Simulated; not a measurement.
## Electronic structure of GdN (slab) in real space

The calculation's input:

```
crystal:
  lattice:
    - [3.5369293656, 0.0, 0.0]
    - [0.0, 5.0019734779, 0.0]
    - [0.0, 0.0, 23.8423234139]
  atoms:
    - { symbol: Gd, position: [0.5, 0.0, 0.3145666582], spin: 7.63 }
    - { symbol: "N", position: [0.5, 0.5, 0.3145666582], spin: -0.16 }
    - { symbol: Gd, position: [0.0, 0.5, 0.3887399949], spin: 7.63 }
    - { symbol: "N", position: [0.0, 0.0, 0.3887399949], spin: -0.16 }
    - { symbol: Gd, position: [0.5, 0.0, 0.4629133316], spin: 7.63 }
    - { symbol: "N", position: [0.5, 0.5, 0.4629133316], spin: -0.16 }
    - { symbol: Gd, position: [0.0, 0.5, 0.5370866684], spin: 7.63 }
    - { symbol: "N", position: [0.0, 0.0, 0.5370866684], spin: -0.16 }
    - { symbol: Gd, position: [0.5, 0.0, 0.6112600051], spin: 7.63 }
    - { symbol: "N", position: [0.5, 0.5, 0.6112600051], spin: -0.16 }
    - { symbol: Gd, position: [0.0, 0.5, 0.6854333418], spin: 7.63 }
    - { symbol: "N", position: [0.0, 0.0, 0.6854333418], spin: -0.16 }
basis:
  ecutwfc: 420
kpoints:
  mp_grid: { grid: [8, 6, 1] }
hamiltonian:
  xc: pbe
  hubbard: { sites: [{ species: Gd, l: f, u_eff: 6.0 }] }
scf:
  occupations: { method: gaussian, width: 0.1 }
  lower_state_search: "off"
output:
  forces: true
  eigenvalues: true
  hubbard: { sites: [{ species: Gd, l: f }] }
  populations: true
  write_density: true
  write_potential: true
  elf: true
  volumetric_format: npy
magnetization:
  spin_polarized: true
efield:
  axis: 3
  dipole_correction: true
  ramp_width: 0.04
```

Launched as:

```sh
dft run input.yaml --threads 4 --pin off --max-ram 10240MiB --backend cpu --events-out ev --progress --plain --runs-dir out
```

Built by placing these elements on a known structure type; not relaxed (largest force 1.4 eV/Å); Hubbard U of 6 eV on Gd f only; spin-polarised.

Method: DFT PBE+U, scalar-relativistic, plane waves, PAW.

In a PAW calculation such maps are meaningful between the atoms, not at the nuclei.

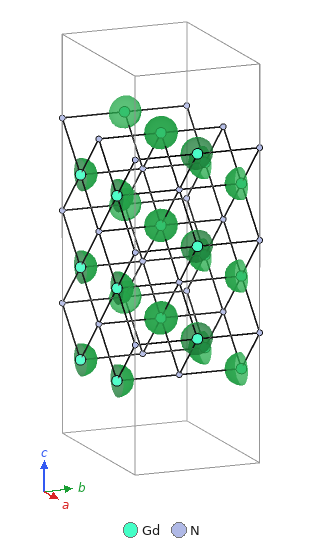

Figure 1. Isosurface of the spin density at +2 e/Å³ (green), seen slightly off an axis. Sticks mark near contacts.

Q: Describe the spin distribution.

A: The largest spin moments sit on Gd: +6.9 μB (×6) in one cell of 12 atoms, with smaller moments on N (up to −0.22 μB): parallel main moments (a ferromagnetic arrangement) in this solution. The cell of the calculation (12 atoms) carries 42.0 μB of net spin moment.

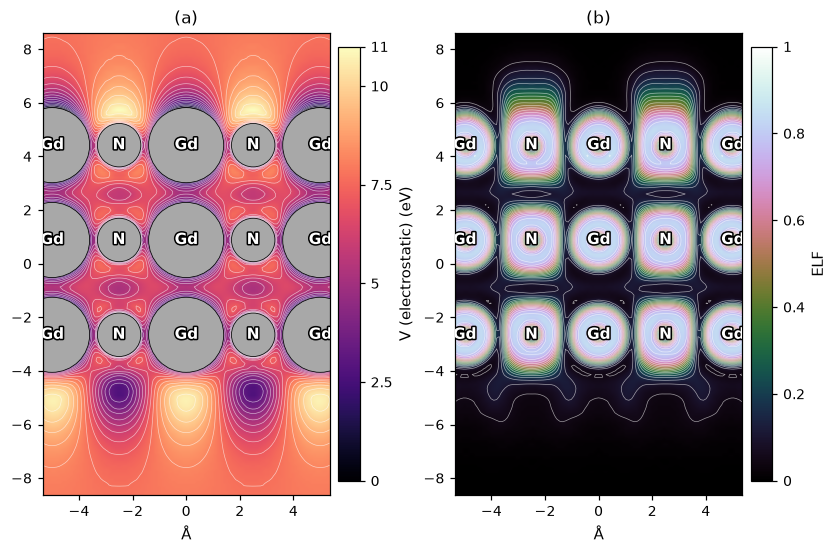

Figure 2. (a) electrostatic potential energy of an electron; (b) ELF on the (100) plane of the calculation cell, a cut from vacuum to vacuum. Grey discs cover the atomic cores in the potential map.

Q: Interpret the plot.

A: Atoms in the plane: Gd and N. Gd–N (2.50 Å): the ELF peaks at about 0.85 in the valence shell of N, 0.7 Å from its nucleus, and drops to about 0.15 between the two atoms: no localised pair shows between them. The features right at Gd lie inside the PAW spheres, where the map follows smoothed inner orbitals and isn't to be read closely.

Q: Does the calculation make it a metal, or give it a gap?

A: It is metallic or semimetallic at this level of theory: no gap opens.

Run time: the PBE+U single point behind this (12 atoms in its input) took 3.7 min of wall time on 4 threads of Arm Neoverse V1, with a peak memory of 2.2 GiB. The host was shared, so the time is rough. The program was a development build.
